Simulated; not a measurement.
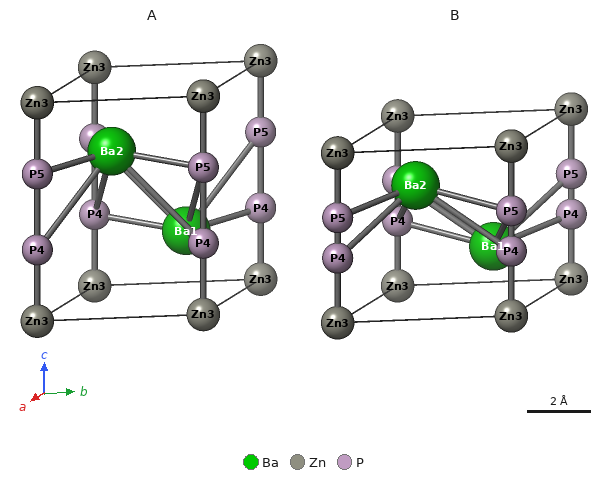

Two geometries of crystalline Ba2ZnP2 (built on the Rb2PdC2 type) (coarse preliminary run), drawn at one scale. One is the start of a relaxation, the other its converged end. A ball-and-stick model of the cell of the calculation, seen slightly off an axis.

Computed with DFT PBE, scalar-relativistic, plane waves, PAW. Settings: plane-wave cutoff 420 eV; k-point mesh 6 × 6 × 4; occupations gaussian; smearing width 0.1 eV; no spin polarisation; cell and atoms relaxed; force threshold 0.04 eV/Å; at most 70 steps.

Which geometry has the lower energy?

Answer. Structure A is the relaxed one. Case: Rb2PdC2 type (P-3m1, No. 164). After 8 accepted moves (10 points after the start) the energy has fallen by 20.404 eV per cell of the calculation. The largest force component goes from 82 to 0.025 eV/Å. Pressure: 40.01 GPa at the start and 0.09 GPa at the end. The SCF was repeated twice at an unchanged geometry on a basis and grid sized afresh for the cell, which shifted the energy by 89.4 meV per cell of the calculation at most. The largest moves relative to the cell, 0.39 Å, are those of P4 and P5. P5 goes along +c. By element the largest moves are P 0.39 Å, Ba 0.06 Å. Zn stays in place. Cell: a = b 5.646 → 5.397 Å (−4.4 %), c 5.573 → 7.169 Å (+28.6 %). Volume +17.6 %. Among the contacts that change: P4–P5 1.327 → 2.490 Å, Ba1–P5 3.775 → 4.176 Å, Zn3–P4 2.123 → 2.339 Å, Ba1–P4 3.310 → 3.130 Å. Among the angles between lasting bonds that change: Ba2–P5–Zn3 80.0° → 84.7°, Ba2–P5–P4 100.0° → 95.3°, P5–Ba2–P5 117.0° → 119.1°. The space group stays P-3m1 (No. 164). Cost: 80 s on 1 thread of Arm Neoverse V2, with other jobs on the host, peak memory 0.48 GiB.
